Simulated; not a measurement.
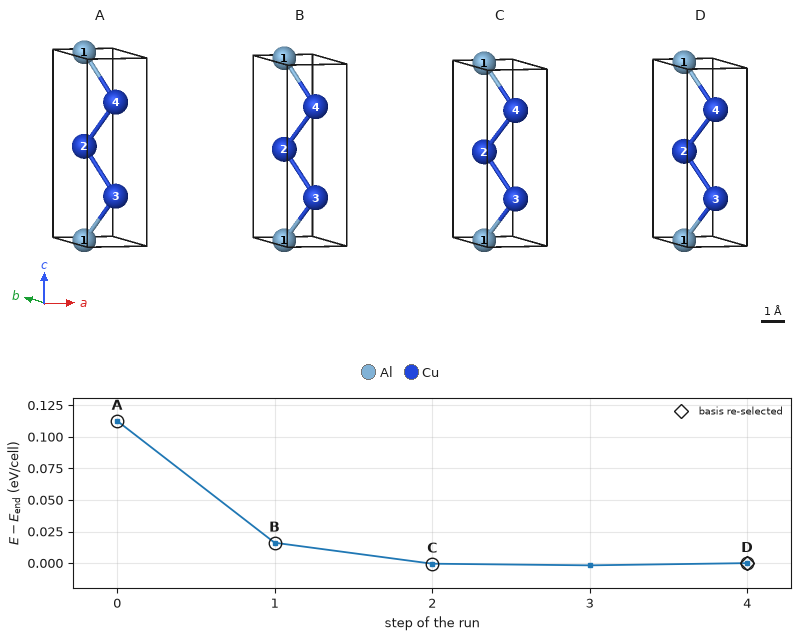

Frames of a relaxation of solid AlCu3 (a generated structure, set up in P-6m2) (coarse preliminary run), marked on the history of the run. The picture is a ball-and-stick view of the cell of the calculation, seen from a free direction.

The calculation used DFT PBE, scalar-relativistic, plane waves, PAW.

Input file:
```yaml
crystal:
  lattice:
    - [2.68721942, 0.0, 0.0]
    - [-1.34360971, 2.32720029, 0.0]
    - [0.0, 0.0, 8.62656159]
  atoms:
    - { symbol: Al, position: [0.33333333, 0.66666667, 0.0] }
    - { symbol: Cu, position: [0.33333333, 0.66666667, 0.5] }
    - { symbol: Cu, position: [0.66666667, 0.33333333, 0.25] }
    - { symbol: Cu, position: [0.66666667, 0.33333333, 0.75] }
basis:
  ecutwfc: 420
kpoints:
  mp_grid: { grid: [6, 6, 2] }
hamiltonian:
  xc: pbe
scf:
  occupations: { method: gaussian, width: 0.1 }
  lower_state_search: "off"
output:
  forces: true
  stress: true
  eigenvalues: true
relax:
  adjacent_minimum: "off"
  f_tol: 0.04
  max_steps: 70
  cell: { stress_tol: 0.4 }
```

Launched with:
```bash
dft run input.yaml --threads 1 --pin off --max-ram 2560MiB --backend cpu --events-out ev --progress --plain --runs-dir out
```

**Describe the path.**

No atom moves by more than 0.005 Å relative to the cell. The drawn cell changes as follows: a = b 2.687 → 2.688 Å (0.0 %), c 8.627 → 8.168 Å (−5.3 %); the volume changes by −5.2 %. Near-neighbour distances that change, for instance: Cu2–Cu3 2.657 → 2.565 Å, Al1–Cu3 2.657 → 2.565 Å. The space group stays P-6m2 (No. 187). The energy falls by 0.113 eV per cell of the calculation in 3 accepted moves (4 points after the start). Largest force component: 0.0056 eV/Å at the start, 0.0014 eV/Å at the end. The pressure goes from −6.00 to 0.04 GPa. The SCF was repeated once at an unchanged geometry on a basis and grid sized afresh for the cell, which shifted the energy by 1.8 meV per cell of the calculation at most. Cost: 6.7 s on 1 thread of Intel(R) Xeon(R) 6975P-C (Granite Rapids), with other jobs on the host, peak memory 0.35 GiB. Energy changes below include the shifts from bases selected anew. From step 0 to 1: volume −3.6 %, energy −96.5 meV per cell of the calculation. From step 1 to 2: volume −2.2 %, energy −16.6 meV per cell of the calculation. From step 2 to 4: volume +0.5 %, energy +0.5 meV per cell of the calculation.

```json
{"step": "0", "E − E(0), meV/atom": "0.00", "largest force component, eV/Å": "0.0056", "pressure, GPa": "-6.00", "volume, Å³/atom": "13.487", "note": ""}
{"step": "1", "E − E(0), meV/atom": "-24.12", "largest force component, eV/Å": "0.0004", "pressure, GPa": "-2.16", "volume, Å³/atom": "12.996", "note": ""}
{"step": "2", "E − E(0), meV/atom": "-28.28", "largest force component, eV/Å": "0.0033", "pressure, GPa": "0.77", "volume, Å³/atom": "12.715", "note": ""}
{"step": "3", "E − E(0), meV/atom": "-28.60", "largest force component, eV/Å": "0.0023", "pressure, GPa": "0.03", "volume, Å³/atom": "12.781", "note": ""}
{"step": "4", "E − E(0), meV/atom": "-28.16", "largest force component, eV/Å": "0.0014", "pressure, GPa": "0.04", "volume, Å³/atom": "12.781", "note": "same geometry, new basis"}
```

Limits of the set-up: the k-point mesh may be coarse for a cell with partly filled bands.
